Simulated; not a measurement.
System: Mn, space group Im-3m (No. 229).

The given structure:
```cif
data_structure
_symmetry_space_group_name_H-M 'P 1'
_symmetry_Int_Tables_number 1
_cell_length_a 2.3907
_cell_length_b 2.3907
_cell_length_c 2.3907
_cell_angle_alpha 109.471
_cell_angle_beta 109.471
_cell_angle_gamma 109.471
_cell_volume 10.52
loop_
_atom_site_label
_atom_site_type_symbol
_atom_site_fract_x
_atom_site_fract_y
_atom_site_fract_z
_atom_site_occupancy
Mn1 Mn 0.00000 0.00000 0.00000 1
```

One of the inputs:
```
crystal:
  lattice:
    - [-1.3616337239, 1.3616337239, 1.3616337239]
    - [1.3616337239, -1.3616337239, 1.3616337239]
    - [1.3616337239, 1.3616337239, -1.3616337239]
  atoms:
    - { symbol: Mn, position: [0.0, 0.0, 0.0] }
hamiltonian:
  xc: r2scan
  pseudopotentials:
    kind: paw
    paw:
      Mn: "pseudopotentials/Mn.paw"
basis:
  ecutwfc: 500
  fft_grid_basis: typed
kpoints:
  mp_grid: { grid: [18, 18, 18], shift: [0, 0, 0] }
magnetization:
  spin_polarized: false
scf:
  occupations: { method: fermi_dirac, width: 0.1 }
  lower_state_search: "off"
output:
  stress: true
```

Run as:
```bash
dft run input.yaml --threads 1 --pin off --max-ram 3584MiB --backend cpu --events-out ev --progress --plain --runs-dir out
```

How it was computed, with an electronic-structure code: plane-wave DFT, scalar-relativistic PAW made under PBE with cores redone for the functional, no dispersion; the given relaxed cell is scaled uniformly, energy at zero smearing counts from the unscaled cell, pressure at the given Fermi-Dirac smearing is positive in compression. Level: r2SCAN, no spin polarisation.

- wave cutoff: 500 eV
- smearing width: 0.1 eV
- k mesh: 18×18×18

V(given) is 10.52 Å³/atom.

Predict the energy change per atom and pressure against V/V(given). The V/V(given) takes the values 0.88, 0.92, 0.96, 1.00, 1.04, 1.08, 1.12.

A third-order Birch–Murnaghan fit gives V0 = 10.50 Å³/atom, B0 = 305 GPa and B′ = 4.4. The energy change per atom is 177 meV at V/V(given) 0.88 and 120 meV at 1.12; the lowest computed point is at V/V(given) 1.00 (0 meV). The pressure falls from 51.29 GPa at V/V(given) 0.88 to −26.70 GPa at 1.12, and changes sign near 1.00.

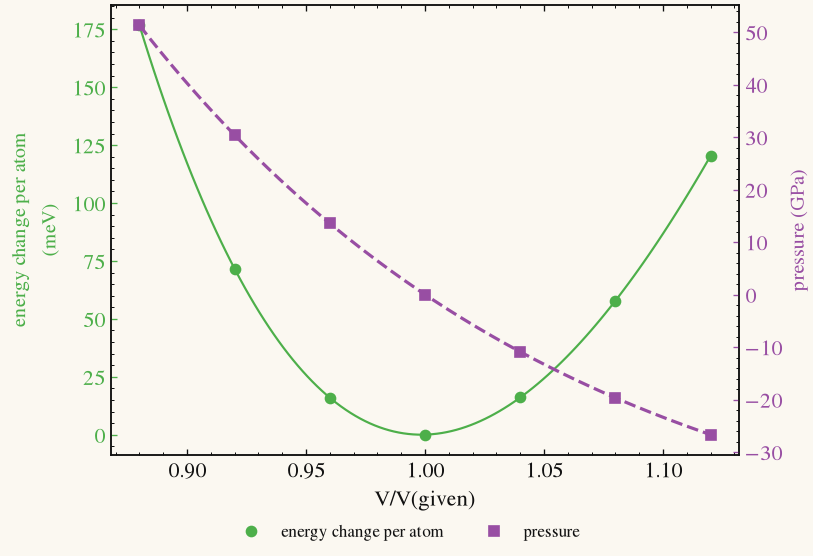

Note: held non-magnetic: a magnetic state may lie lower.

Time and hardware: 7 timed runs behind this (r2SCAN equation of state) needed 8.1 to 11 s of wall time each (median 8.4 s), on one thread of Intel Xeon Platinum 8259CL (Skylake/Cascade Lake). The hosts were shared, and the program was a development build.
